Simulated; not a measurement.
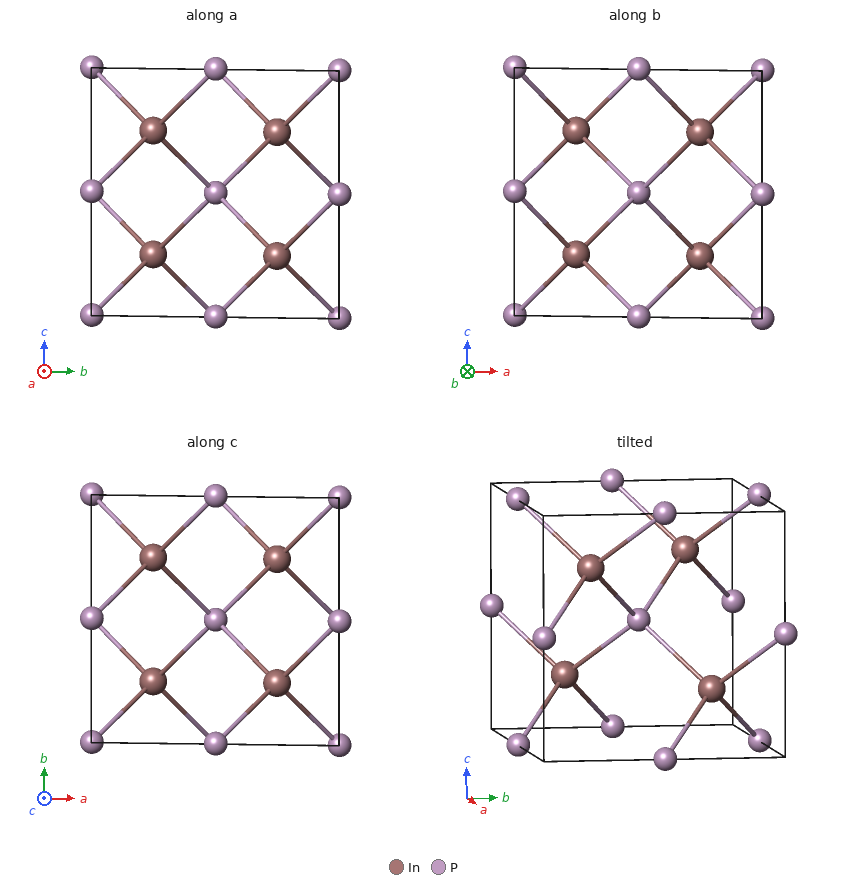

This ball-and-stick model is shown along the a axis, along the b axis, along the c axis and slightly off an axis. One drawn cell (a repeat of the simulation cell) is framed, with atoms on its boundary repeated.

Lattice parameters: a = 5.871 Å, b = 5.871 Å, c = 5.871 Å, α = 90.72°, β = 90.72°, γ = 90.72°. Put a along x and b in the xy plane.

Question: Transcribe the picture into a POSCAR file, with free fractional coordinates to two decimals.

Answer:
```
In P
1.0
     5.871    0.000    0.000
    -0.073    5.871    0.000
    -0.073   -0.074    5.870
In P
4 4
Direct
  0.25 0.25 0.25
  0.75 0.75 0.25
  0.75 0.25 0.75
  0.25 0.75 0.75
  0.50 0.00 0.00
  0.00 0.50 0.00
  0.00 0.00 0.50
  0.50 0.50 0.50
```

Provenance: a structure type filled with these elements by a generator (whether the compound takes this form wasn't checked). The cell was then strained or its atoms displaced on purpose. It was run through an electronic-structure code as a DFT input.

The HSE06 single point behind this (2 atoms in its input) needed 43 s on 4 threads (processor not recorded). The program was a development build.
